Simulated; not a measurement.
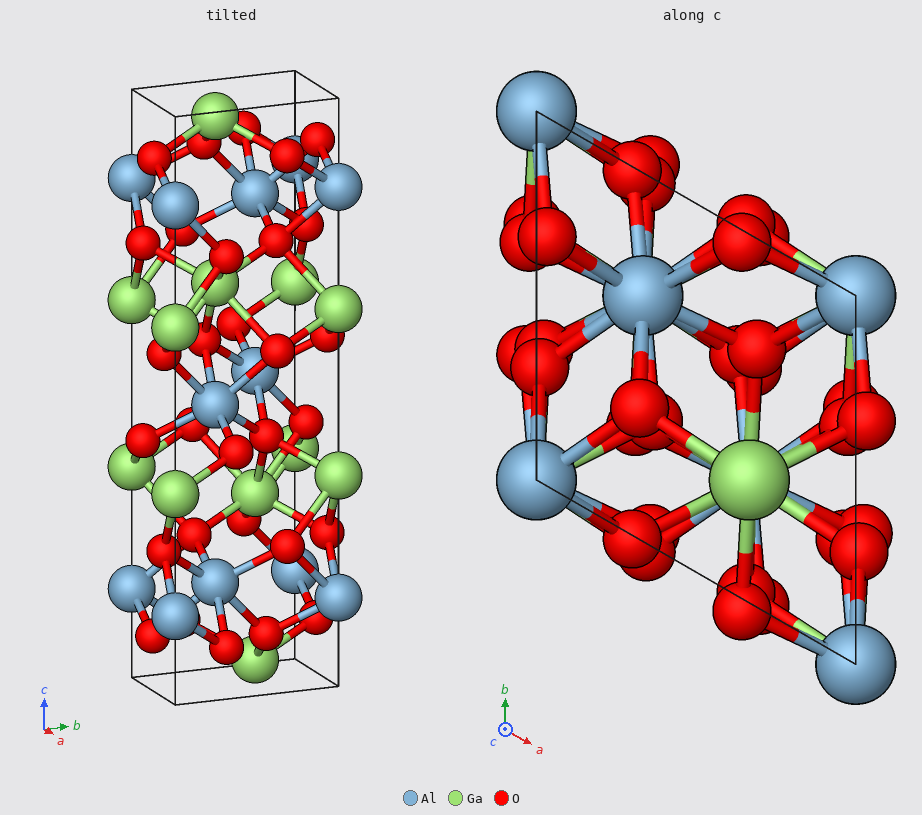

The figure gives a ball-and-stick picture of the atoms, viewed slightly off an axis and along the c axis. One conventional unit cell is framed, with atoms on its boundary repeated.

AlGaO₃, space group R-3 (No. 148), a = 4.87 Å, b = 4.87 Å, c = 13.24 Å, α = 90.00°, β = 90.00°, γ = 120.00°.

Calculation details: DFT, r2SCAN, plane waves, PAW; plane waves up to 500 eV, k-points about 0.26 Å⁻¹ apart, no spin polarisation.

### Classify it as metallic or gapped, with the value.

An insulator at this level, with a gap of 4.98 eV, indirect; the smallest direct gap is 5.13 eV.

### Would the cell expand or shrink if it could?

The computed pressure is 0.0 GPa, close to zero.

The structure comes from a structure type filled with these elements by a generator (whether the compound takes this form wasn't checked). Earlier steps of the study, as a rule a relaxation of our own, may have changed the cell and positions, so they can lie some per cent off the listed ones. It went into a calculation with the program.

Cost: the r2SCAN single point behind this (10 atoms in its input) took 8.4 s of wall time on 4 threads of Arm Neoverse V1, with a peak memory of 0.76 GiB. The host was shared, so the time is rough. The program was a development build.
